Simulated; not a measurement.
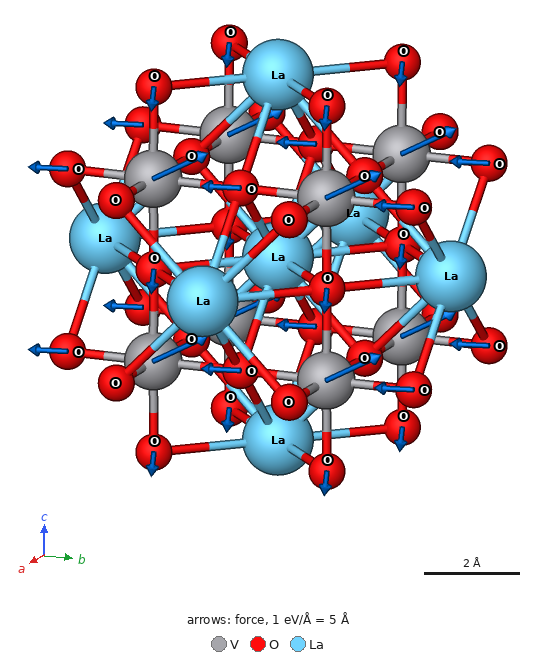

Starting geometry of a crystal of LaVO₃ (a generated structure, set up in Pm-3m) with the computed forces as blue arrows. Style: ball-and-stick. Shown: the atoms within 5.0 Å of the atom that moves most (axes of the cell of the calculation), slightly off an axis.

The start is a swapped structure (perovskite).

Method: DFT, PAW plane waves, PBE+U. (plane-wave cutoff 420 eV; k-point mesh 6 × 6 × 6; occupations fermi dirac; smearing width 0.0403 eV; collinear spin; U = 3.18 eV on V d; atoms relaxed in a fixed cell; force threshold 0.03 eV/Å; at most 40 steps)

What follows when this structure is relaxed?

Answer. It isn't relaxed: the largest force vector, on the V atom, is 0.31 eV/Å. The final displacements have little in common with the starting forces (cosine between the two patterns 0.08). The atom that moves furthest is the La atom (0.22 Å along [2 −3 0]). By element the largest moves are La 0.22 Å, O 0.10 Å, V 0.01 Å. The lattice vectors keep their values. Near-neighbour distances that change, for instance: La–O 2.816 → 3.110 Å, La–O 2.805 → 2.512 Å, La–O 2.816 → 3.020 Å, La–O 2.805 → 2.623 Å. Bond angles that change, for instance: La–O–La 179.8° → 167.8°, La–O–La 179.6° → 168.9°, La–O–La 179.7° → 169.9°. The space group stays P1 (No. 1). After 10 accepted moves (13 points after the start) the energy has fallen by 6.2 meV per atom. Largest force component: 0.27 eV/Å at the start, 0.0047 eV/Å at the end. The line search rejected the trial step at point 5 of the run, counted from 0. 2 steps only repeated the SCF at the same geometry. The forces were under the threshold at step 7 (counted from 0), but the run went on from there. The program noted that the start was displaced slightly to test its symmetry.

The run behind this (5 atoms in its input) took 17 min (wall time) on 2 threads of Arm Neoverse N1, with a peak memory of 0.77 GiB. The command was `dft run input.yaml --threads 2 --pin off --max-ram 4096MiB --backend cpu --events-out ev --progress --plain --runs-dir out`. The host was shared, so the time is rough. The program was a development build.
